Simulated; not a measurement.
Mo (I4/mmm, No. 139): the end point of a relaxation with the program, DFT r2SCAN, scalar-relativistic, plane waves, PAW; the starting structure was generated, so it need not be a known form of this composition.

```cif
data_structure
_symmetry_space_group_name_H-M 'P 1'
_symmetry_Int_Tables_number 1
_cell_length_a 3.1311
_cell_length_b 3.1311
_cell_length_c 7.4727
_cell_angle_alpha 90.000
_cell_angle_beta 90.000
_cell_angle_gamma 90.000
_cell_volume 73.26
loop_
_atom_site_label
_atom_site_type_symbol
_atom_site_fract_x
_atom_site_fract_y
_atom_site_fract_z
_atom_site_occupancy
Mo1 Mo 0.50000 0.50000 0.33885 1
Mo2 Mo 0.00000 0.00000 0.16115 1
Mo3 Mo 0.00000 0.00000 0.83885 1
Mo4 Mo 0.50000 0.50000 0.66115 1
```

Question: What will a HAADF-like image along [101] show? The image is simulated as a sum over atoms of Z^1.8, blurred by a 0.50 Å probe (no channelling). The probe carries 25 % of its weight in a tail 2.5 times as wide. Shot noise was added.

Answer: The columns repeat on a rectangular net of 1.57 × 2.89 Å (plane group p2mm). All columns are alike (Mo). The shortest distance between visible columns is 0.93 Å in projection. Along the beam the structure repeats every 8.10 Å (by the cell; the image doesn't show it).

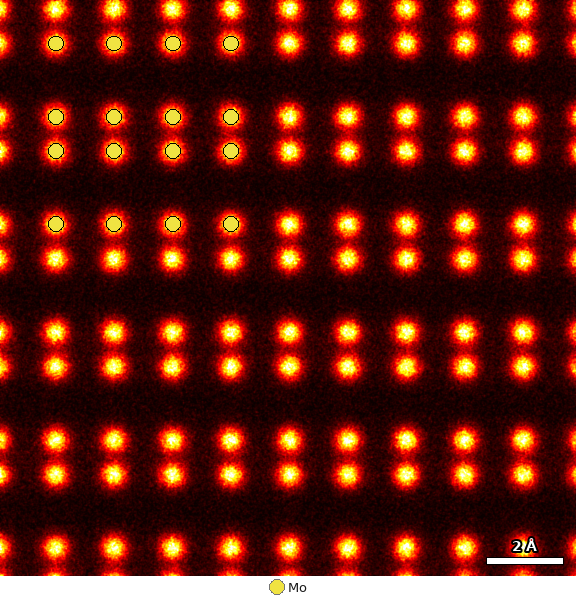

The simulated image, with the columns of the model marked in one corner.

Timing: the r2SCAN cell relaxation behind this (2 atoms in its input) needed 6.1 min (wall time) on one thread (processor not recorded). The program was a development build.
